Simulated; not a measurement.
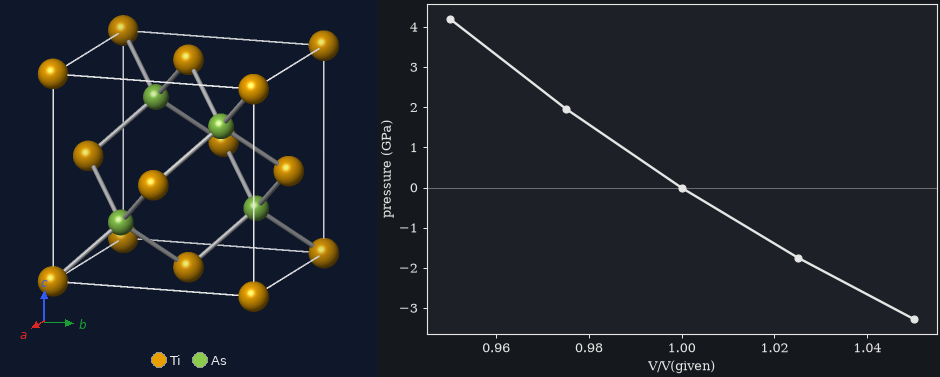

The figure shows the pressure against V/V(given) for TiAs, space group F-43m (No. 216) (cell built by us, not taken from a database). The conventional cell is drawn beside the plot.

Structure:
```cif
data_structure
_symmetry_space_group_name_H-M 'P 1'
_symmetry_Int_Tables_number 1
_cell_length_a 4.0748
_cell_length_b 4.0748
_cell_length_c 4.0748
_cell_angle_alpha 60.000
_cell_angle_beta 60.000
_cell_angle_gamma 60.000
_cell_volume 47.84
loop_
_atom_site_label
_atom_site_type_symbol
_atom_site_fract_x
_atom_site_fract_y
_atom_site_fract_z
_atom_site_occupancy
Ti1 Ti 0.00000 0.00000 0.00000 1
As1 As 0.25000 0.25000 0.25000 1
```

Computed with an electronic-structure code: periodic Kohn-Sham DFT of a crystal at fixed atoms, scaled to the stated factor times the given cell; pressure positive in compression. Level: PBE.

```csv
setting,value
method,frozen-core PAW
relativity,scalar
k mesh,12×12×12
occupations,Fermi–Dirac
smearing width,0.03 eV
wave cutoff,420 eV
PAW set,soft_2
```

V(given) is 23.92 Å³/atom.

**Read off the course of the pressure.**

It falls from 4.203 GPa at V/V(given) 0.950 to −3.274 GPa at 1.050, and changes sign near 1.000.

**What does the calculation give for the volume at zero pressure from a fit of the pressures?**

23.9 Å³/atom.

**What does the calculation give for the bulk modulus from that fit?**

74.3 GPa.

Run times: 5 timed runs behind this (inputs of 2 atoms) needed 5.7 to 28 s of wall time each (median 5.9 s), on one thread (processor not recorded). The program was a development build.
